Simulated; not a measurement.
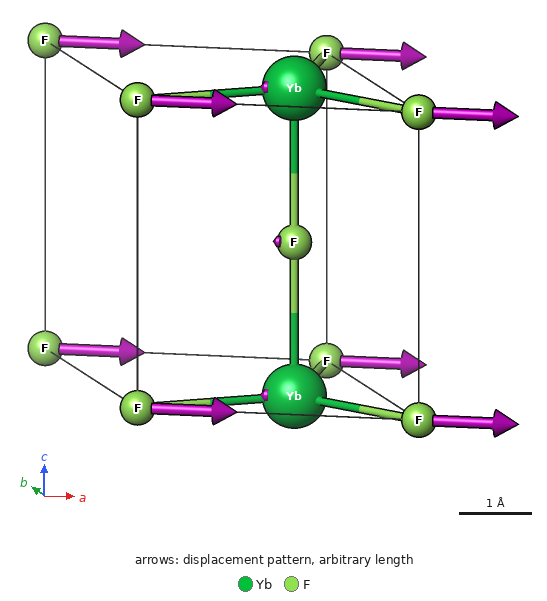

One vibrational mode of a crystal of YbF2 (a generated structure) at the zone centre. Displacements are drawn as purple arrows; their common scale and sign are arbitrary. Style: ball-and-stick. Shown: the cell of the calculation, slightly off an axis.

Level of theory: DFT PBE, scalar-relativistic, plane waves, PAW.

Input
```yaml
crystal:
  lattice:
    - [4.0183005894, 0.0, 0.0]
    - [-2.0091502947, 3.4799503905, 0.0]
    - [0.0, 0.0, 4.4206333655]
  atoms:
    - { symbol: Yb, position: [0.6666666667, 0.3333333333, 0.0] }
    - { symbol: F, position: [0.0, 0.0, 0.0] }
    - { symbol: F, position: [0.6666666667, 0.3333333333, 0.5] }
basis:
  ecutwfc: 420
kpoints:
  mp_grid: { grid: [15, 15, 10] }
hamiltonian:
  xc: pbe
scf:
  occupations: { method: fermi_dirac, width: 0.15 }
output:
  eigenvalues: true
phonons:
  method: dfpt
  eigenvectors: true
```

Launched with:
```bash
dft run input.yaml --threads 1 --pin off --max-ram 2560MiB --backend cpu --events-out ev --progress --plain --runs-dir out
```

The frequencies depend somewhat on the k-mesh and the smearing.

> What mode is this, and where does it lie in the spectrum?

This is the E′ mode (doubly degenerate; one member of the set is drawn) at 268 cm⁻¹, optical level 3 of 4, counted from below, infrared- and Raman-active by symmetry. The F (1a) sublattice moves against the Yb and F (1f) sublattices, along a; it stretches the F–Yb bonds (2.32 Å); the kinetic energy is shared as F 92 %, Yb 8 %. In this calculation the crystal has no gap, so free carriers would screen its infrared response.

Limits of the set-up: 4f states are treated without a Hubbard U.

The PBE phonon run behind this needed 4.2 min of wall time on one thread of Intel Xeon Platinum 8488C (Sapphire Rapids), with a peak memory of 1.7 GiB. The host was shared, and the program was a development build.
